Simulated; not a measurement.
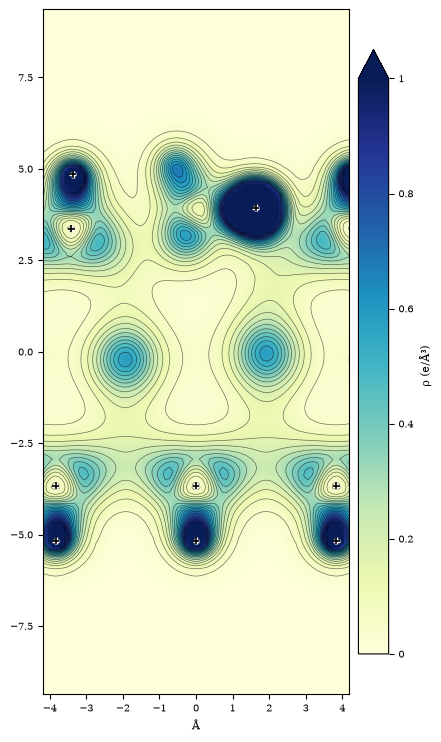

The valence pseudo-density on a plane through atoms (crosses mark nuclei in the plane).

All numbers below come from DFT r2SCAN, scalar-relativistic, plane waves, PAW.

Candidates:
A. Si$_{12}$H$_{4}$O (slab), a = 7.68 Å, b = 7.68 Å, c = 25.06 Å, α = 90.00°, β = 90.00°, γ = 60.00°. Relaxed with some atoms or directions held in place (force components of up to 0.3 eV/Å remain).
B. Ge, a = 5.67 Å, b = 5.67 Å, c = 5.67 Å, α = 90.00°, β = 90.00°, γ = 90.00°. Space group Fd-3m; a generated structure, not necessarily the stable one.
C. Ge$_{8}$H$_{3}$ (slab), a = 4.01 Å, b = 8.02 Å, c = 27.11 Å, α = 90.00°, β = 90.00°, γ = 90.00°. Relaxed with some atoms or directions held in place (force components of up to 0.8 eV/Å remain).

> Which candidate gave the map?

Candidate A: Si$_{12}$H$_{4}$O on the (100) plane of the calculation cell, a cut from vacuum to vacuum, which holds Si, H and O. Si–H (1.50 Å): the density is about 0.72 e/Å³ at the midpoint.

Wall-clock times: r2SCAN cell relaxation (2 atoms), 4.4 s on 4 threads; r2SCAN relaxation (2 runs, 22 to 34 atoms), 1.8 to 2.1 min each on 8 threads. They ran on various AMD EPYC and Intel Xeon processors. The times give a sense of scale, and aren't a controlled comparison. The hosts were shared, and the program was a development build.
